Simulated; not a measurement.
Consider Te2Mo.

```cif
data_structure
_symmetry_space_group_name_H-M 'P 1'
_symmetry_Int_Tables_number 1
_cell_length_a 6.5545
_cell_length_b 6.5545
_cell_length_c 6.5545
_cell_angle_alpha 90.000
_cell_angle_beta 90.000
_cell_angle_gamma 90.000
_cell_volume 281.59
loop_
_atom_site_label
_atom_site_type_symbol
_atom_site_fract_x
_atom_site_fract_y
_atom_site_fract_z
_atom_site_occupancy
Mo1 Mo 0.00000 0.00000 0.00000 1
Mo2 Mo 0.50000 0.50000 0.00000 1
Mo3 Mo 0.50000 0.00000 0.50000 1
Mo4 Mo 0.00000 0.50000 0.50000 1
Te1 Te 0.25000 0.25000 0.25000 1
Te2 Te 0.75000 0.75000 0.25000 1
Te3 Te 0.75000 0.25000 0.75000 1
Te4 Te 0.25000 0.75000 0.75000 1
Te5 Te 0.75000 0.25000 0.25000 1
Te6 Te 0.25000 0.75000 0.25000 1
Te7 Te 0.25000 0.25000 0.75000 1
Te8 Te 0.75000 0.75000 0.75000 1
```

Space group Fm-3m; started from the fluorite prototype, which need not be the ambient phase; computed without spin polarisation.

Theory: DFT, PBEsol, plane waves, PAW.

What can the converged valence pseudo-density and electron localisation function tell about the bonding?

Te–Mo (2.84 Å): ρ is about 0.37 e/Å³ halfway; the ELF peaks at about 0.65 between the atoms.

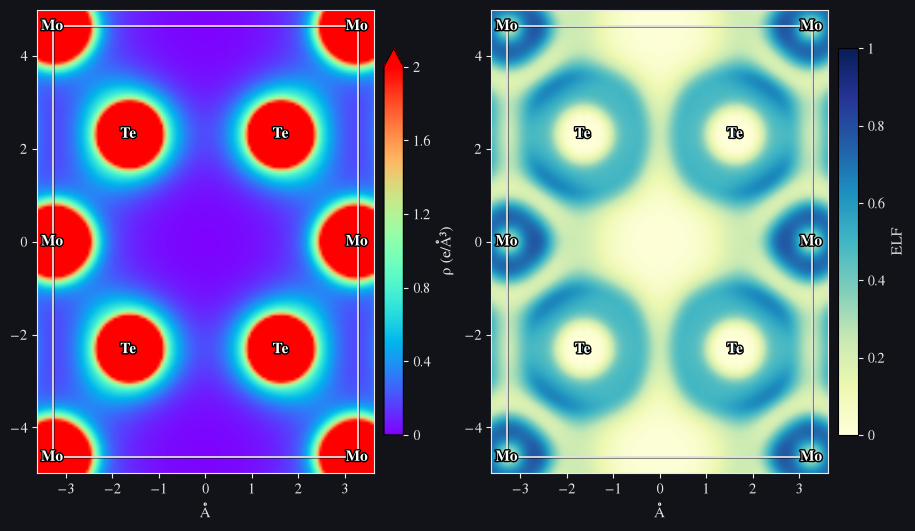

Computed valence pseudo-density and electron localisation function on the (110) plane of the conventional cell, in this order. 

The PBEsol relaxation behind this (3 atoms in its input) took 5.1 s (wall time) on 2 threads of AMD EPYC 7R13 (Zen 3), with a peak memory of 0.61 GiB. Command: `dft run input.yaml --threads 2 --pin off --max-ram 20275MiB --backend cpu --events-out ev --progress --plain --runs-dir out`. The host was shared with other jobs. The program was a development build.
